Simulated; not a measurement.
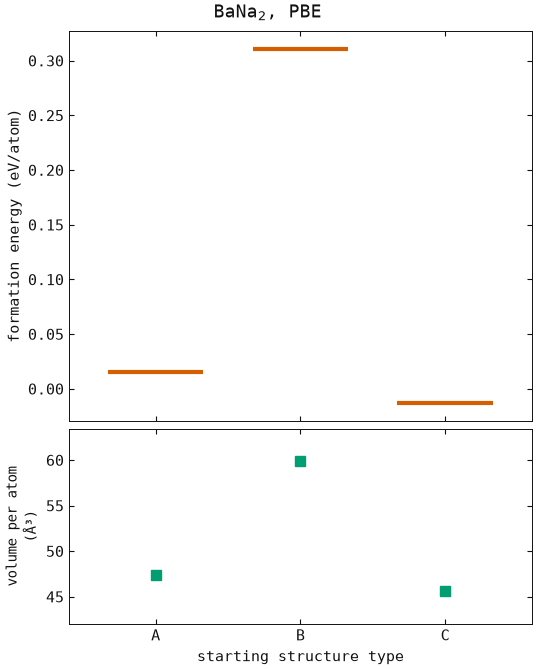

The figure shows the formation energy of each starting structure type, with the volume per atom below, for BaNa₂. The labels are replaced by letters. In alphabetical order the cases are: ThCu2 type; cubic Laves (C15); fluorite type.

Method: a formula put on the sites of a structure type, uncorrected energy per atom over the elements' standard states (H N O F Cl as gases), plane-wave PAW DFT, cell and atoms relaxed at 0 K and 0 GPa, spin start parallel or as listed, metals to 4 meV/atom. Level: PBE, no spin polarisation.

- wave cutoff: 420 eV

The names give the starting types; a cell can relax into another structure.

Which letter stands for which starting structure type?

Answer. A: ThCu2 type (0.015 eV/atom); B: fluorite type (0.311 eV/atom); C: cubic Laves (C15) (−0.013 eV/atom).

Time and hardware: 3 timed runs behind this (PBE cell relaxation; inputs of 3 to 6 atoms) took 16 to 27 s of wall time each, on one thread of Intel Xeon Platinum 8488C (Sapphire Rapids). The hosts were shared with other jobs. The program was a development build.
